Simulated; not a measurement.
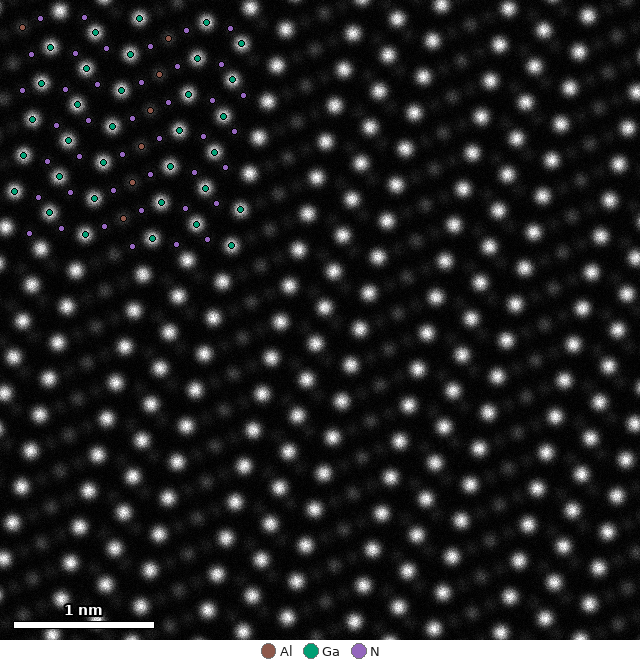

Dark-field STEM-like image of AlGa$_{3}$N$_{4}$ (R-3m, No. 166) along [100]. Simulated incoherent Z contrast: every atom adds Z^1.7 spread by a probe of 0.84 Å full width; channelling and multiple scattering are left out. Shot noise was added. Atomic positions: coordinates from a relaxation with DFT PBE, scalar-relativistic, plane waves, PAW; the starting structure was generated, so it need not be a known form of this composition.

Coloured dots in one corner mark the columns of the model.

Describe what the image shows.

The columns repeat on an oblique net of 2.67 × 10.45 Å with an angle of 95° (plane group p2). The brightest columns hold 1 Ga per repeat; in falling brightness follow 1 Al (about 25 %). Brightness is counted from the darkest point of the image. The N columns make no clear peak of their own: they are too faint or too near a brighter column. The closest visible columns (Al and Ga) are 2.53 Å apart in projection. Along the beam the structure repeats every 3.09 Å (by the cell; the image doesn't show it).

```tsv
column	atoms along the beam per repeat	peak brightness
Ga	1 Ga	100 %
Al	1 Al	25 %
N	1 N	10 %
```

The PBE cell relaxation behind this (8 atoms in its input) took 1.8 min of wall time on one thread of Intel Xeon 6975P-C (Granite Rapids). The command was `dft run input.yaml --threads 1 --pin off --max-ram 2560MiB --backend cpu --events-out ev --progress --plain --runs-dir out`. The host was shared, and the program was a development build.
